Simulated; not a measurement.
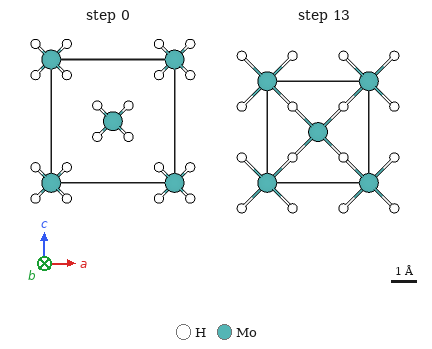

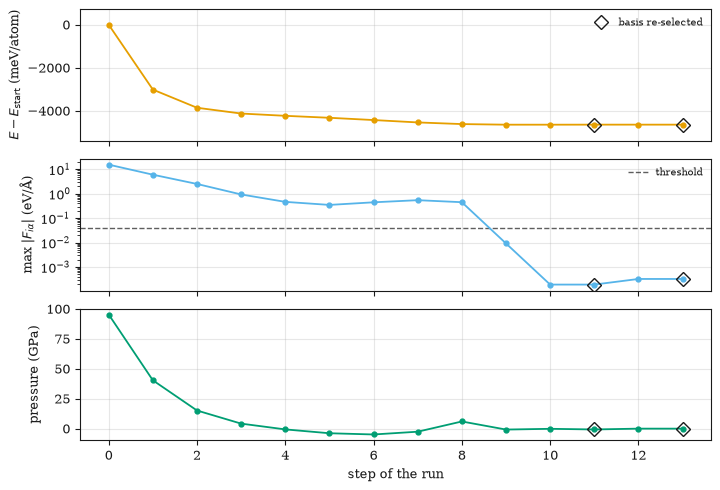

First and last geometry of a relaxation of solid MoH4 (a generated structure, set up in I-43m) (coarse preliminary run), with the history of the run. The picture is a ball-and-stick view of the conventional cell (2 times the calculation's cell), seen along the b axis. Lengths and directions refer to the drawn axes.

Level of theory: DFT PBE, scalar-relativistic, plane waves, PAW. Set-up: plane-wave cutoff 420 eV; k-point mesh 6 × 6 × 6; occupations gaussian; smearing width 0.1 eV; no spin polarisation; cell and atoms relaxed; force threshold 0.04 eV/Å; at most 70 steps.

### What do the curves and the structures tell?

It converged. Over 11 accepted moves (13 points after the start) the energy falls by 4641 meV per atom. Largest force component: 16 eV/Å at the start, 0.00033 eV/Å at the end. Pressure: 95.32 GPa at the start and 0.01 GPa at the end. The SCF was repeated twice at an unchanged geometry on a basis and grid sized afresh for the cell, which shifted the energy by 2.0 meV per atom at most. The largest moves relative to the cell, 0.89 Å, are those of H atoms. Mo stays in place. Cell: a = b = c 5.074 → 4.183 Å (−17.6 %). Volume −44.0 %. Among the contacts that change: H–Mo 3.280 → 1.811 Å, H–Mo 1.115 → 1.811 Å. New near contacts form: H–Mo (3.28 → 1.81 Å). The space group (tolerance 0.01 Å) goes from I-43m (No. 217) to Im-3m (No. 229). The run took 17 s on 1 thread of Arm Neoverse V2, with other jobs on the host, peak memory 0.3 GiB.

```json
{"step": "0", "E − E(0), meV/atom": "0.00", "largest force component, eV/Å": "15.5125", "pressure, GPa": "95.32", "volume, Å³/atom": "13.066", "note": ""}
{"step": "1", "E − E(0), meV/atom": "-3012.86", "largest force component, eV/Å": "6.0190", "pressure, GPa": "40.38", "volume, Å³/atom": "13.685", "note": ""}
{"step": "2", "E − E(0), meV/atom": "-3856.11", "largest force component, eV/Å": "2.5137", "pressure, GPa": "15.16", "volume, Å³/atom": "15.747", "note": ""}
{"step": "3", "E − E(0), meV/atom": "-4124.88", "largest force component, eV/Å": "0.9354", "pressure, GPa": "4.20", "volume, Å³/atom": "15.778", "note": ""}
{"step": "4", "E − E(0), meV/atom": "-4230.72", "largest force component, eV/Å": "0.4652", "pressure, GPa": "-0.63", "volume, Å³/atom": "13.703", "note": ""}
{"step": "5", "E − E(0), meV/atom": "-4322.45", "largest force component, eV/Å": "0.3490", "pressure, GPa": "-3.83", "volume, Å³/atom": "11.822", "note": ""}
{"step": "6", "E − E(0), meV/atom": "-4427.49", "largest force component, eV/Å": "0.4460", "pressure, GPa": "-4.86", "volume, Å³/atom": "10.087", "note": ""}
{"step": "7", "E − E(0), meV/atom": "-4537.99", "largest force component, eV/Å": "0.5450", "pressure, GPa": "-2.54", "volume, Å³/atom": "8.538", "note": ""}
{"step": "8", "E − E(0), meV/atom": "-4614.75", "largest force component, eV/Å": "0.4506", "pressure, GPa": "6.00", "volume, Å³/atom": "7.176", "note": ""}
{"step": "9", "E − E(0), meV/atom": "-4643.00", "largest force component, eV/Å": "0.0093", "pressure, GPa": "-0.75", "volume, Å³/atom": "7.405", "note": ""}
{"step": "10", "E − E(0), meV/atom": "-4643.29", "largest force component, eV/Å": "0.0002", "pressure, GPa": "-0.13", "volume, Å³/atom": "7.362", "note": ""}
{"step": "11", "E − E(0), meV/atom": "-4641.28", "largest force component, eV/Å": "0.0002", "pressure, GPa": "-0.67", "volume, Å³/atom": "7.362", "note": "same geometry, new basis"}
{"step": "12", "E − E(0), meV/atom": "-4641.45", "largest force component, eV/Å": "0.0003", "pressure, GPa": "0.01", "volume, Å³/atom": "7.317", "note": ""}
{"step": "13", "E − E(0), meV/atom": "-4641.40", "largest force component, eV/Å": "0.0003", "pressure, GPa": "0.01", "volume, Å³/atom": "7.317", "note": "same geometry, new basis"}
```
